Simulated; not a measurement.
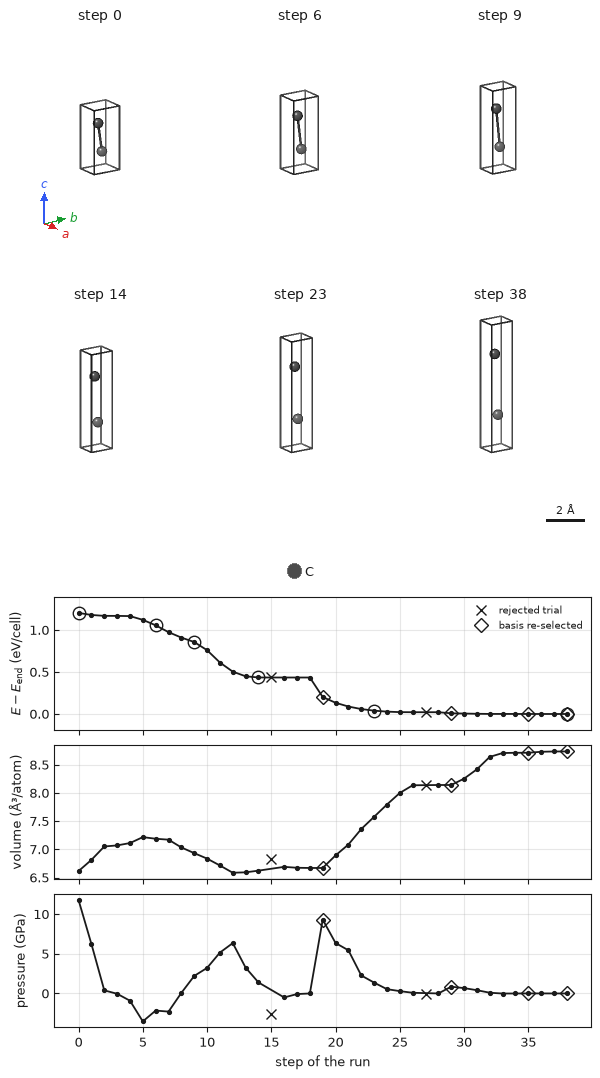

Frames of a relaxation of solid C (a generated structure, set up in P6_3/mmc), marked on the history of the run. The picture is a ball-and-stick view of the cell of the calculation, seen slightly off an axis.

Phase: hcp.

Computed with an electronic-structure code, DFT, r2SCAN, plane waves (500 eV) with PAW, scalar-relativistic. Set-up: plane-wave cutoff 500 eV; k-point mesh 17 × 17 × 9; occupations fermi dirac; smearing width 0.1 eV; no spin polarisation; cell and atoms relaxed; force threshold 0.01 eV/Å; at most 60 steps.

What happens along the run?

Answer. The atoms keep their places relative to the cell (all moves are under 0.005 Å). The drawn cell changes as follows: a = b 2.107 → 1.714 Å (−18.7 %), c 3.441 → 6.869 Å (+99.6 %); the volume changes by +32.1 %. Near-neighbour distances that change, for instance: C–C 2.107 → 3.574 Å, C–C 2.107 → 1.714 Å. The space group stays P6_3/mmc (No. 194). After 32 accepted moves (38 points after the start) the energy has fallen by 1.204 eV per cell of the calculation. All forces vanish by symmetry, so only the cell relaxes. Pressure: 11.78 GPa at the start and 0.00 GPa at the end. The line search rejected the trial steps at points 15, 27 of the run, counted from 0. At 4 points the geometry stayed and the basis and grid were re-selected for the new cell (energy shift of 0.232 eV per cell of the calculation at most each time). Energy changes below include the shifts from bases selected anew. From step 0 to 6: volume +8.7 %, energy −0.148 eV per cell of the calculation. From step 6 to 9: volume −3.5 %, energy −0.199 eV per cell of the calculation. From step 9 to 14: volume −4.5 %, energy −0.423 eV per cell of the calculation. From step 14 to 23: volume +14.4 %, energy −0.395 eV per cell of the calculation. From step 23 to 38: volume +15.3 %, energy −39.6 meV per cell of the calculation.

Timing: the r2SCAN relaxation behind this (2 atoms in its input) took 2.1 min on one thread of Intel Xeon Platinum 8259CL (Skylake/Cascade Lake). The command was `dft run input.yaml --threads 1 --pin off --max-ram 3584MiB --backend cpu --events-out ev --progress --plain --runs-dir out`. The host was shared with other jobs. The program was a development build.
